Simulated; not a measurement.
System: AlIn$_{3}$Sb$_{4}$, space group P-4m2 (No. 115), 8 atoms in the cell.

```cif
data_structure
_symmetry_space_group_name_H-M 'P 1'
_symmetry_Int_Tables_number 1
_cell_length_a 4.5673
_cell_length_b 4.5673
_cell_length_c 12.9059
_cell_angle_alpha 90.000
_cell_angle_beta 90.000
_cell_angle_gamma 90.000
_cell_volume 269.22
loop_
_atom_site_label
_atom_site_type_symbol
_atom_site_fract_x
_atom_site_fract_y
_atom_site_fract_z
_atom_site_occupancy
Al1 Al 0.00000 0.00000 0.00000 1
Sb1 Sb 0.00000 0.50000 0.11292 1
In1 In 0.50000 0.50000 0.24268 1
Sb2 Sb 0.50000 0.00000 0.37128 1
In2 In 0.00000 0.00000 0.50000 1
Sb3 Sb 0.00000 0.50000 0.62872 1
In3 In 0.50000 0.50000 0.75732 1
Sb4 Sb 0.50000 0.00000 0.88708 1
```

Computed with an electronic-structure code: DFT, HSE06, plane waves, PAW, no spin polarisation, 4×4×2 k mesh, 420 eV cutoff, Fermi-Dirac smearing of 0.02 eV.

What will the density of states look like?

There is a gap; over the k points computed it is 0.71 eV (direct among those points). Within the window shown, the tallest peak of the filled states lies 2.8 eV under the valence-band top, at about 8.6 states per eV and cell.

Spin-orbit coupling is left out, which matters for Sb.

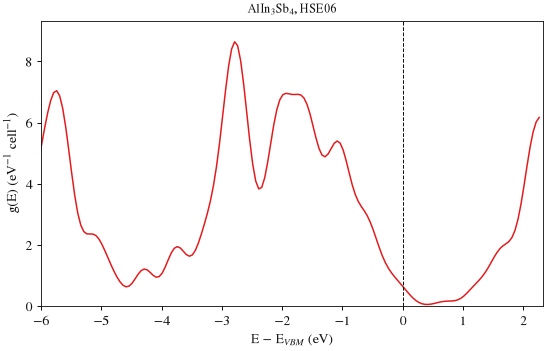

Density of states. Energies are counted from the top of the valence band. The curve is built from the levels of the k mesh with Gaussians 0.4 eV wide, which also blur the band edges.

Run time: the HSE06 single point behind this (8 atoms in its input) needed 1.8 min of wall time on 4 threads of Intel Xeon 6975P-C (Granite Rapids). Command: `dft run input.yaml --threads 4 --pin off --max-ram 6451MiB --backend cpu --events-out ev --progress --plain --runs-dir out`. The host was shared, so the time is rough. The program was a development build.
